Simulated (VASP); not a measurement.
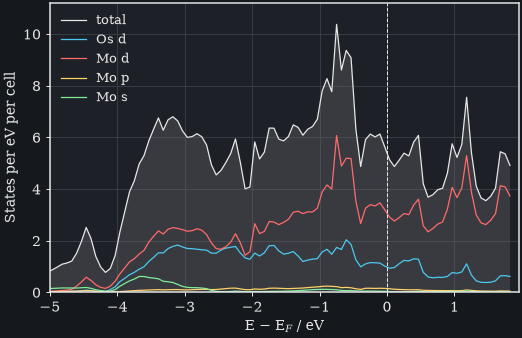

What does this figure show?

Density of states of Mo$_{3}$Os, space group Pm-3m (No. 221), 4 atoms in the cell (cubic a = 4.241 Å). Method: PBE, VASP PAW PBE potentials, release 64 (Os, Mo_sv), no spin polarisation, no spin-orbit coupling, 8×8×8 k mesh in the self-consistent step, 520 eV cutoff, Fermi-Dirac smearing of 0.1 eV (VASP). Energies are counted from the Fermi level. The partial curves are projected inside the PAW spheres; the rest of the total lies in parts that aren't drawn and between the spheres.

It is a metal. The density of states at the Fermi level is about 5.6 per eV and cell (mean within 0.25 eV), or 1.4 per atom. By projected weight, the states within 0.3 eV of the Fermi level are Mo d (69 %) and Os d (24 %). The tallest peak in the window is at −0.7 eV.

The density of states was taken on a 12×12×12 mesh with the tetrahedron method. The cell as given lies far from equilibrium. Spin-orbit coupling is left out, which matters for Os. The cell was built by a generator and needn't be a form met in nature. The cell was built from a pattern and not relaxed, so its bond lengths can be off.

Timing: the VASP run behind this (4 atoms in its input) took 1.7 min on one MPI rank of Intel Xeon 6975P-C (Granite Rapids). Launch command: `mpirun -np 1 vasp_std > vasp.out`. The host was shared with other jobs, which can slow a run.
